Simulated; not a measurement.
Run report: LaP, single-point calculation (part 1 of 2)

The run: single-point calculation of LaP (R-3m, 2 atoms in the cell). Method and program: DFT, HSE06, plane waves, PAW, no spin polarisation (unnamed code).

The structure was built on a prototype by a generator. The geometry comes from this level: r2SCAN (a point of a series of strains). It belongs to a series of runs on one base structure; here: epitaxial_111 strain +1.9%. Figures and captions count atoms from 1; the log counts them from 0 in places.

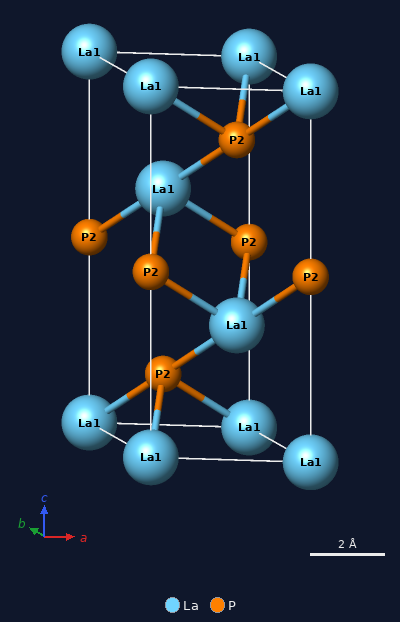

Fig. 1: The input geometry (ball-and-stick view of the cell 3 times as large as that of the calculation, set on its symmetry axes, seen slightly off an axis; atoms are numbered from 1 in the order of the input).

**The input**
```yaml
crystal:
  lattice:
    - [-0.0688927131, 3.0247441246, 3.0247441246]
    - [3.0247441246, -0.0688927131, 3.0247441246]
    - [3.0247441246, 3.0247441246, -0.0688927131]
  atoms:
    - { symbol: La, position: [0.0, 0.0, 0.0] }
    - { symbol: P, position: [0.5, 0.5, 0.5] }
kpoints:
  mp_grid: { grid: [6, 6, 6] }
  band_path:
    path:
      - [0.0, 0.0, 0.0]
      - [0.5, 0.0, 0.5]
      - [0.625, 0.25, 0.625]
      - [0.375, 0.375, 0.75]
      - [0.5, 0.5, 0.5]
      - [0.5, 0.25, 0.75]
      - [0.0, 0.5, 0.5]
    npoints: 1
hamiltonian:
  xc: hse06
scf:
  occupations: { method: fermi_dirac, width: 0.02 }
  n_extra_bands: 4
output:
  forces: true
  stress: true
  eigenvalues: true
  write_density: true
  write_potential: true
  elf: true
  volumetric_format: npy
```

Run as:
```bash
dft run input.yaml --threads 4 --pin off --max-ram 3686MiB --backend cpu --events-out ev --progress --plain --runs-dir out
```

**Output**
```
Warning: output.stress: scf.convergence.dr2_threshold = 1e-7 eV (the SCF's general default) is looser than the 2e-10 eV advised for a printed stress (1e-10 eV for each atom of the cell: 2). What an SCF threshold leaves in a stress goes as its square root, and in the free energy as the threshold itself, and one threshold admits the most on a small cell: of the crystals measured, under no hybrid functional and no lock of the moments, on runs that ended without the residual-converged pass, on stresses that held no estimate of that error, the worst erred by over 100 MPa in a component at 1e-7 eV an atom and by under 5 at 1e-10. Set scf.convergence.dr2_threshold to 2e-10 eV or tighter. The threshold is an SCF's pass mark: one that does not reach it within its budget of iterations ends unconverged, or closes short of it on a stop that the run arms, and scf.convergence.dr2_threshold's page says what that costs each kind of run
Warning: output.stress: scf.exx.energy_threshold = 1e-6 eV is looser than the 2e-8 eV advised for a stress under a hybrid functional (1e-8 eV for each atom of the cell: 2). Every SCF of the exchange loop can meet its threshold on dr2 while the loop round them stops early: no threshold on dr2 bounds what that leaves in the stress. Set scf.exx.energy_threshold to 2e-8 eV or tighter. The threshold is the loop's pass mark: a loop that does not reach it within its budget of cycles ends unconverged, and scf.exx.energy_threshold's page has the law
scf.n_extra_bands = 4 over 8 filled bands (N_el = 16.0): the run solves 12 bands
Engine: dft, x86_64-unknown-linux-gnu
Pseudopotentials: kind: paw
Pseudopotential: La, paw, valence charge 11, recommended cutoff 420 eV (normal), La.paw
Pseudopotential: P, paw, valence charge 5, recommended cutoff 420 eV (normal), P.paw
Functional definition: HSE06
  parameter a = 0.25
  parameter omega = 0.11/bohr
  exchange = pbe_x - a*pbe_x_sr(omega) + a*exact_x_sr(omega)
  correlation = pbe_c
Crystal: 2 atoms, lattice volume = 57.238 Å³
Basis set: ecut = 420 eV, 1103 PW (Γ), exchange–correlation on 60×60×60 points (8 copies of the dense FFT grid, shifted against one another)
Bands: 12, of which v1, the nominal top of the filled ones, is band 8 counted from 1 (7 counted from 0)
Symmetry: 12 space group operations
Space group: R-3m (ITA 166), of the structure as read, at distance tolerance 3.9e-5 Å
k-points: 32 of 216
Non-local potential: La, projectors of the file, l = 0: 3, l = 1: 2, l = 2: 2, l = 3: 3
Non-local potential: P, projectors of the file, l = 0: 2, l = 1: 2, l = 2: 2
PAW form: soft (Blöchl's): semilocal exchange-correlation on the pseudo side does not see the compensation charge
PAW frozen core: La, regenerated for the run's functional, and the local potential with it (the file was generated under x = pbe(κ = 0.804, μ = 0.2195149727645171), c = pbe(β = 0.06672455060314922))
PAW frozen core: P, regenerated for the run's functional, and the local potential with it (the file was generated under x = pbe(κ = 0.804, μ = 0.2195149727645171), c = pbe(β = 0.06672455060314922))
PAW one-centre angular grid: La, 590 points (default); XC on 64 Gauss nodes
PAW one-centre angular grid: P, 110 points (default); XC on 64 Gauss nodes
Initial density: superposition of atomic densities (neutral atoms: chi_scale 0, normalization atom), corrected by the library's trained network
Initial wavefunctions: pseudopotential atomic-orbital guess
Functional: x = pbe(κ = 0.804, μ = 0.2195149727645171), c = pbe(β = 0.06672455060314922), warm-up for x = pbe(κ = 0.804, μ = 0.2195149727645171) + 0.25 (exact − pbe) at short range (hse, ω = 0.20786987370883472 Å⁻¹), c = pbe(β = 0.06672455060314922); HSE06 as pw.x's `hse` composes it (authors' and Libxc's form: `xc: wpbeh`)
SCF iter   1: F=—  HF=-7008.928127 eV  |F-HF|=—  |Δ(HF+E_count)|=         —  Δρ=9.40e-4  dr2=8.38e-4  ethr=1.77e-3  ⟨swp⟩=5.7  Hψ=1949  notcnv=0
preconditioner: auto → Kerker (q_TF=auto, 2.206 Å⁻¹)  [metal: Δε(μ)=0.030 eV  Ē_g=10.870 eV  σ=0.020 eV  W_gap=0.35  n_scr=14 (ndim 8)  ℏωp=18.4 eV  f_vac=0.000  D(μ)=0.49/eV (n_scr^D=0)]
SCF iter   2: F=—  HF=-7008.929617 eV  |F-HF|=—  |Δ(HF+E_count)|=   1.49e-3  Δρ=5.55e-4  dr2=2.26e-4  ethr=5.24e-6  ⟨swp⟩=7.8  Hψ=1731  notcnv=0  defer=7
iter 3 solved again at ethr=7.49e-8 eV; its pass at ethr=1.41e-6 eV (dr2=1.20e-5 eV) is discarded
SCF iter   3: F=—  HF=-7008.929577 eV  |F-HF|=—  |Δ(HF+E_count)|=   3.99e-5  Δρ=1.23e-4  dr2=8.70e-6  ethr=7.49e-8  ⟨swp⟩=4.4  Hψ=2106  notcnv=0  defer=5
eigensolver tolerance schedule: the retry pair's looser diagonalisation over-reported the residual by 0.38 of it (diagonalisation noise at 0.41 of the residual, at the tolerance the schedule requests for it); recorded, not acted on — ethr = c·dr2/N_el stays at c = 1.0e-1
SCF iter   4: F=—  HF=-7008.929583 eV  |F-HF|=—  |Δ(HF+E_count)|=   5.73e-6  Δρ=5.95e-5  dr2=1.85e-6  ethr=5.44e-8  ⟨swp⟩=3.6  Hψ=795  notcnv=0  defer=6
SCF iter   5: F=—  HF=-7008.929584 eV  |F-HF|=—  |Δ(HF+E_count)|=   1.42e-6  Δρ=1.60e-5  dr2=2.73e-7  ethr=1.15e-8  ⟨swp⟩=4.8  Hψ=961  notcnv=0  defer=2
SCF iter   6: F=—  HF=-7008.929584 eV  |F-HF|=—  |Δ(HF+E_count)|=   1.19e-8  Δρ=6.92e-6  dr2=3.28e-8  ethr=1.71e-9  ⟨swp⟩=4.5  Hψ=906  notcnv=0  defer=2
SCF iter   7: F=—  HF=-7008.929584 eV  |F-HF|=—  |Δ(HF+E_count)|=  8.46e-11  Δρ=2.39e-6  dr2=6.57e-9  ethr=2.05e-10  ⟨swp⟩=4.0  Hψ=878  notcnv=0  defer=2
SCF iter   8: F=—  HF=-7008.929584 eV  |F-HF|=—  |Δ(HF+E_count)|=  9.58e-10  Δρ=1.13e-6  dr2=9.06e-10  ethr=4.10e-11  ⟨swp⟩=4.5  Hψ=949  notcnv=0  defer=2
SCF iter   9: F=-7008.929584 eV  HF=-7008.929584 eV  |F-HF|=6.91e-11  |Δ(HF+E_count)|=  2.15e-10  Δρ=3.63e-7  dr2=9.24e-11  ethr=5.66e-12  ⟨swp⟩=3.9  Hψ=797  notcnv=0  defer=1
SCF 1 converged in 9 iterations: F = -7008.929584 eV  dr2 = 9.24e-11
  greatest PAW one-centre occupation: 0.972 electrons in one spin orbital (limit 2), on the La atom at site 0 (counted from 0), in its partial waves of l = 0
Initial density: handed on by an earlier stage of this run
Initial wavefunctions: those handed on with the density
Functional: x = pbe(κ = 0.804, μ = 0.2195149727645171) + 0.25 (exact − pbe) at short range (hse, ω = 0.20786987370883472 Å⁻¹), c = pbe(β = 0.06672455060314922); HSE06 as pw.x's `hse` composes it (authors' and Libxc's form: `xc: wpbeh`)
Exchange kernel: α = 0.2500, screened, ω = 0.2079 Å⁻¹, Wigner–Seitz truncation, v(0) = 1046.8437 eV·Å³, q-mesh 6×6×6, nearest image of the exchange supercell L = 25.67 Å, pair-density grid 18×18×18, without the augmentation charges, whose exchange is taken in its separable form by FFT convolution over the k-point mesh (sized by the pseudopotential files, 24×24×24 at the most), smooth part of the exact exchange by density-matrix convolution
Frozen-core exchange: fock
iter 1 solved again at ethr=6.94e-5 eV; its pass at ethr=1.00e-1 eV (dr2=1.11e-2 eV) is discarded
SCF iter   1: F=—  HF=-7014.189578 eV  |F-HF|=—  |Δ(HF+E_count)|=         —  Δρ=6.19e-3  dr2=5.61e-2  ethr=6.94e-5  ⟨swp⟩=11.5  Hψ=2809  notcnv=0
eigensolver tolerance schedule calibrated: the retry pair's looser diagonalisation under-reported the residual by θ = 0.78 (0.25/decade); ethr = c·dr2/N_el runs at the constant in force after the calibration composes with the one it found (an armed cap, an earlier calibration), c = 1.6e-2
preconditioner: auto → none  [insulator: Δε(μ)=0.146 eV  Ē_g=13.527 eV  σ=0.020 eV  W_gap=0.94  n_scr=14 (ndim 8)  ℏωp=18.4 eV  f_vac=0.000  D(μ)=0.04/eV (n_scr^D=0)]
SCF iter   2: F=—  HF=-7014.169181 eV  |F-HF|=—  |Δ(HF+E_count)|=   2.04e-2  Δρ=2.49e-3  dr2=5.79e-3  ethr=5.20e-5  ⟨swp⟩=7.4  Hψ=1764  notcnv=0  defer=29
SCF iter   3: F=—  HF=-7014.180244 eV  |F-HF|=—  |Δ(HF+E_count)|=   1.11e-2  Δρ=1.34e-3  dr2=1.43e-3  ethr=5.14e-6  ⟨swp⟩=7.3  Hψ=1700  notcnv=0  defer=57
SCF iter   4: F=—  HF=-7014.179783 eV  |F-HF|=—  |Δ(HF+E_count)|=   4.61e-4  Δρ=5.95e-4  dr2=1.55e-4  ethr=1.42e-6  ⟨swp⟩=5.4  Hψ=1459  notcnv=0  defer=3
SCF iter   5: F=—  HF=-7014.179775 eV  |F-HF|=—  |Δ(HF+E_count)|=   8.21e-6  Δρ=5.83e-5  dr2=1.24e-4  ethr=1.25e-7  ⟨swp⟩=3.2  Hψ=798  notcnv=0  defer=4
SCF iter   6: F=—  HF=-7014.180598 eV  |F-HF|=—  |Δ(HF+E_count)|=   8.23e-4  Δρ=4.06e-4  dr2=2.34e-4  ethr=2.76e-9  ⟨swp⟩=8.9  Hψ=2372  notcnv=0  defer=46
SCF iter   7: F=-7014.180522 eV  HF=-7014.180522 eV  |F-HF|=1.23e-7  |Δ(HF+E_count)|=   7.56e-5  Δρ=2.08e-5  dr2=4.76e-6  ethr=2.76e-9  ⟨swp⟩=7.2  Hψ=1829  notcnv=0  defer=4
SCF 2 stopped early in 7 iterations: F = -7014.180522 eV  dr2 = 4.76e-6
  greatest PAW one-centre occupation: 0.976 electrons in one spin orbital (limit 2), on the La atom at site 0 (counted from 0), in its partial waves of l = 0
hybrid outer 1: dexx = +1.483e-2 eV, tail = 3.05e-5 eV
Exchange kernel: α = 0.2500, screened, ω = 0.2079 Å⁻¹, Wigner–Seitz truncation, v(0) = 1046.8437 eV·Å³, q-mesh 6×6×6, nearest image of the exchange supercell L = 25.67 Å, pair-density grid 18×18×18, without the augmentation charges, whose exchange is taken in its separable form by FFT convolution over the k-point mesh (sized by the pseudopotential files, 24×24×24 at the most), smooth part of the exact exchange by density-matrix convolution
Frozen-core exchange: fock
SCF iter   1: F=—  HF=-7014.180085 eV  |F-HF|=—  |Δ(HF+E_count)|=         —  Δρ=3.37e-5  dr2=9.91e-7  ethr=9.54e-7  ⟨swp⟩=9.6  Hψ=1469  notcnv=0
preconditioner: auto → none  [insulator: Δε(μ)=0.105 eV  Ē_g=13.285 eV  σ=0.020 eV  W_gap=0.85  n_scr=14 (ndim 8)  ℏωp=18.4 eV  f_vac=0.000  D(μ)=0.10/eV (n_scr^D=0)]
SCF iter   2: F=—  HF=-7014.180087 eV  |F-HF|=—  |Δ(HF+E_count)|=   1.14e-6  Δρ=2.27e-5  dr2=3.83e-7  ethr=5.42e-9  ⟨swp⟩=6.2  Hψ=1375  notcnv=0  defer=22
SCF iter   3: F=—  HF=-7014.180087 eV  |F-HF|=—  |Δ(HF+E_count)|=   5.99e-8  Δρ=9.80e-6  dr2=4.79e-8  ethr=2.18e-9  ⟨swp⟩=3.7  Hψ=801  notcnv=0  defer=25
SCF iter   4: F=-7014.180087 eV  HF=-7014.180087 eV  |F-HF|=2.51e-9  |Δ(HF+E_count)|=   3.45e-9  Δρ=1.59e-6  dr2=9.28e-9  ethr=2.64e-10  ⟨swp⟩=4.8  Hψ=1131  notcnv=0  defer=13
SCF 3 converged in 4 iterations: F = -7014.180087 eV  dr2 = 9.28e-9
  Residual-converged pass: ⟨swp⟩=3.8  Hψ=943  notcnv=0  max |occ|·‖R‖ = 2.4e-6 eV (tolerance 2.4e-6 eV)  dr2=1.01e-8  dr2_onsite=5.85e-11  max |Δocc| = 2.8e-10
```

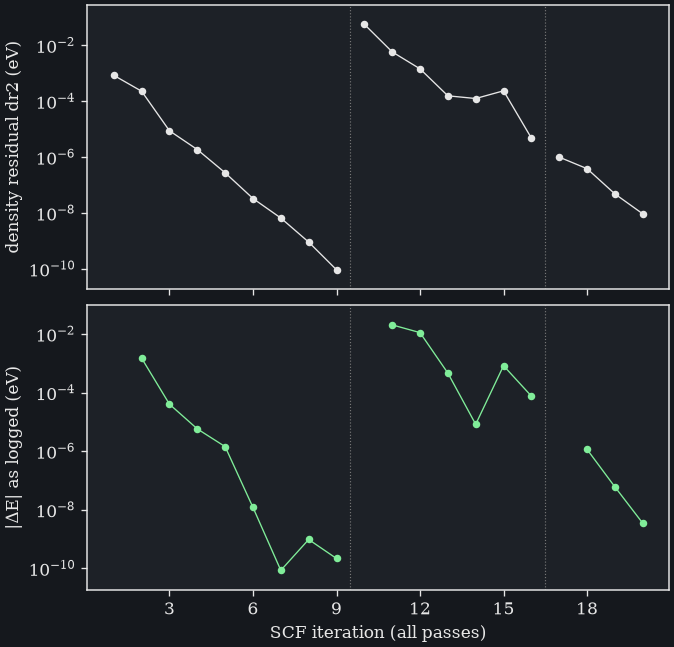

Fig. 2: Convergence of the self-consistent field: density residual dr2 and size of the energy change against the SCF iteration. The run starts with a semilocal functional; after that each stretch between dotted lines is one SCF of the hybrid functional between two exact rebuilds of the exchange operator by the outer loop. Early passes are stopped at a loose threshold. The passes take 9, 7 and 4 iterations.

Time and hardware: the HSE06 single point behind this (2 atoms in its input) took 47 s of wall time on 4 threads of Intel Xeon Platinum 8488C (Sapphire Rapids). The host was shared, so the time is rough. The unnamed code was a development build.
